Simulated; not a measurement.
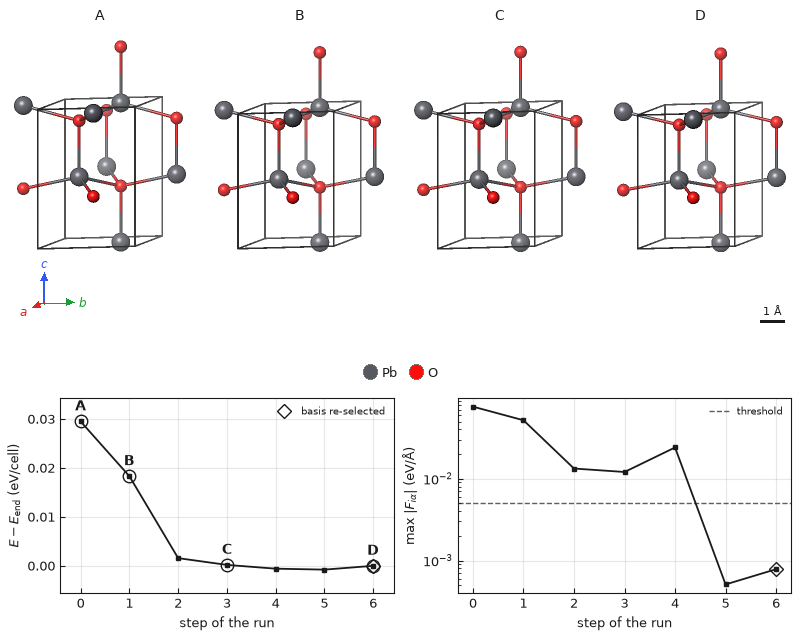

Frames of a relaxation of crystalline PbO (built on the wurtzite type), marked on the history of the run. A ball-and-stick model of the cell of the calculation, seen slightly off an axis.

All numbers below come from an electronic-structure code, DFT, r2SCAN, plane waves, PAW. (plane-wave cutoff 500 eV; k-point mesh 6 × 6 × 4; occupations fermi dirac; smearing width 0.02 eV; no spin polarisation; cell and atoms relaxed; force threshold 0.005 eV/Å)

What happens along the run?

Over 5 accepted moves (6 points after the start) the energy falls by 29.5 meV per cell of the calculation. The largest force component goes from 0.076 to 0.00078 eV/Å. Pressure: −2.34 GPa at the start and 0.01 GPa at the end. The SCF was repeated once at an unchanged geometry on a basis and grid sized afresh for the cell, which shifted the energy by 0.8 meV per cell of the calculation at most. The largest moves relative to the cell, 0.030 Å, are those of Pb and O atoms. By element the largest moves are O 0.030 Å, Pb 0.030 Å. The volume changes by −4.1 %, with a = b 4.198 → 4.197 Å (0.0 %), c 5.856 → 5.622 Å (−4.0 %). Among the contacts that change: O–Pb 2.362 → 2.328 Å, O–Pb 2.489 → 2.471 Å. The space group stays P6_3mc (No. 186). The run took 67 s on 2 threads of Arm Neoverse N1, with other jobs on the host, peak memory 0.51 GiB. Energy changes below include the shifts from bases selected anew. From step 0 to 1: Pb and O atoms move most (0.02 Å), volume −6.5 %, energy −11.2 meV per cell of the calculation. From step 1 to 3: volume +2.8 %, energy −18.1 meV per cell of the calculation. From step 3 to 6: volume −0.2 %, energy −0.2 meV per cell of the calculation.

```
step  E − E(0), meV/atom  largest force component, eV/Å  pressure, GPa  volume, Å³/atom                      note
   0                0.00                         0.0761          -2.34           22.346                          
   1               -2.80                         0.0518           2.24           20.904                          
   2               -6.98                         0.0133          -0.04           21.522                          
   3               -7.33                         0.0121          -0.03           21.486                          
   4               -7.52                         0.0241           0.02           21.460                          
   5               -7.57                         0.0005           0.00           21.440                          
   6               -7.37                         0.0008           0.01           21.440  same geometry, new basis
```
